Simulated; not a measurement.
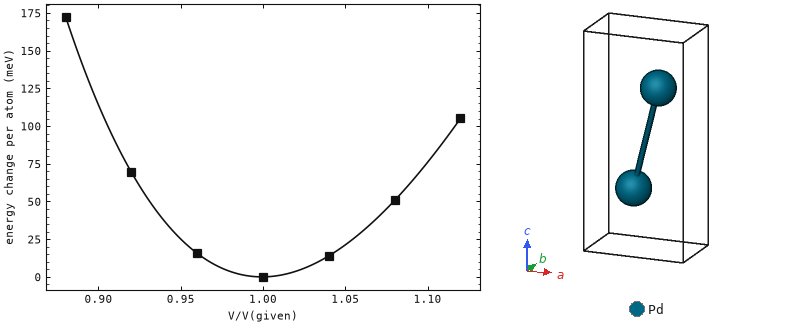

The figure shows the energy change per atom against V/V(given) for Pd, space group P6_3/mmc (No. 194). The conventional cell is drawn beside the plot.

The given structure:
```
Pd
1.0
     2.71729    0.00000    0.00000
    -1.35865    2.35324    0.00000
     0.00000    0.00000    4.57273
Pd
2
Direct
  0.33333 0.66667 0.25000
  0.66667 0.33333 0.75000
```

Method: plane-wave DFT, scalar-relativistic PAW made under PBE with cores redone for the functional, no dispersion; the given relaxed cell is scaled uniformly, energy at zero smearing counts from the unscaled cell, pressure at the given Fermi-Dirac smearing is positive in compression. Level: PBEsol, spin-polarised. The state reached is without moments.

- wave cutoff: 420 eV
- smearing width: 0.05 eV
- k mesh: 15×15×8

V(given) is 14.62 Å³/atom.

From this curve and the settings, what does the calculation give for the pressure at the same points?

The pressure falls from 36.38 GPa at V/V(given) 0.88 to −16.71 GPa at 1.12, and changes sign near 1.00.

```tsv
V/V(given)	pressure (GPa)
0.88	36.38
0.92	21.08
0.96	9.22
1.00	0.03
1.04	-7.07
1.08	-12.54
1.12	-16.71
```

Keep in mind: search for a lower magnetic state is off.

Timing: 7 timed runs behind this (PBEsol equation of state; inputs of 2 atoms) took 5.8 to 8.6 s of wall time each (median 6.7 s), on 2 threads of Intel Xeon 6975P-C (Granite Rapids). The hosts were shared, so the times are rough. The program was a development build.
